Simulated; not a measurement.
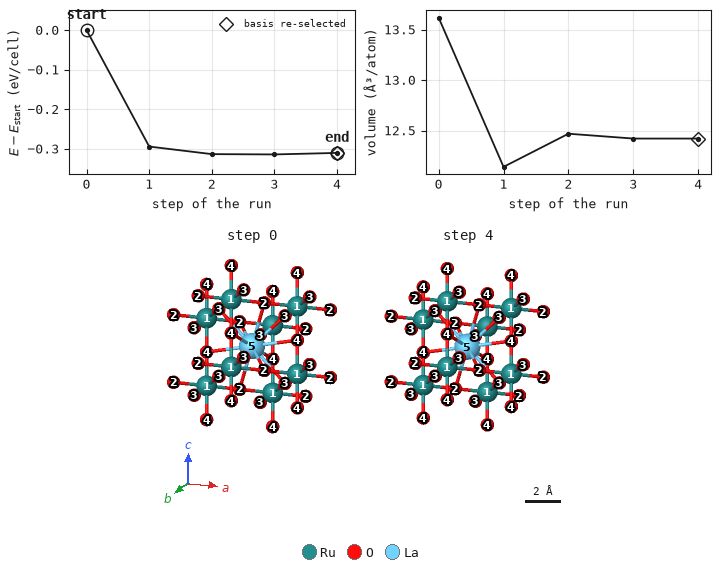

First and last geometry of a relaxation of a crystal of LaRuO₃ (a generated structure, set up in Pm-3m), with the history of the run. Style: ball-and-stick. Shown: the cell of the calculation, from a free direction.

The start is a swapped structure (perovskite).

The calculation used DFT, PAW plane waves, r2SCAN. (plane-wave cutoff 500 eV; k-point mesh 6 × 6 × 6; occupations fermi dirac; smearing width 0.1 eV; collinear spin; cell and atoms relaxed; at most 80 steps)

Q: Read the history and describe the run.

A: It converged. The atoms keep their places relative to the cell (all moves are under 0.005 Å). The volume changes by −8.8 %, with a = b = c 4.083 → 3.960 Å (−3.0 %). Some distances before and after: Ru1–La5 3.536 → 3.429 Å, O2–La5 2.887 → 2.800 Å, Ru1–O2 2.042 → 1.980 Å. The space group stays Pm-3m (No. 221). After 3 accepted moves (4 points after the start) the energy has fallen by 0.310 eV per cell of the calculation. All forces vanish by symmetry, so only the cell relaxes. The pressure goes from −15.21 to −0.01 GPa. The SCF was repeated once at an unchanged geometry on a basis and grid sized afresh for the cell, which shifted the energy by 3.8 meV per cell of the calculation at most. Cost: 57 s on 2 threads of Intel(R) Xeon(R) Platinum 8375C CPU @ 2.90GHz (Ice Lake), on a shared host, peak memory 0.63 GiB.

```json
{"step": "0", "E − E(0), meV/atom": "0.00", "pressure, GPa": "-15.21", "volume, Å³/atom": "13.618", "note": ""}
{"step": "1", "E − E(0), meV/atom": "-58.88", "pressure, GPa": "4.88", "volume, Å³/atom": "12.140", "note": ""}
{"step": "2", "E − E(0), meV/atom": "-62.71", "pressure, GPa": "-0.81", "volume, Å³/atom": "12.468", "note": ""}
{"step": "3", "E − E(0), meV/atom": "-62.86", "pressure, GPa": "-0.03", "volume, Å³/atom": "12.420", "note": ""}
{"step": "4", "E − E(0), meV/atom": "-62.10", "pressure, GPa": "-0.01", "volume, Å³/atom": "12.420", "note": "same geometry, new basis"}
```
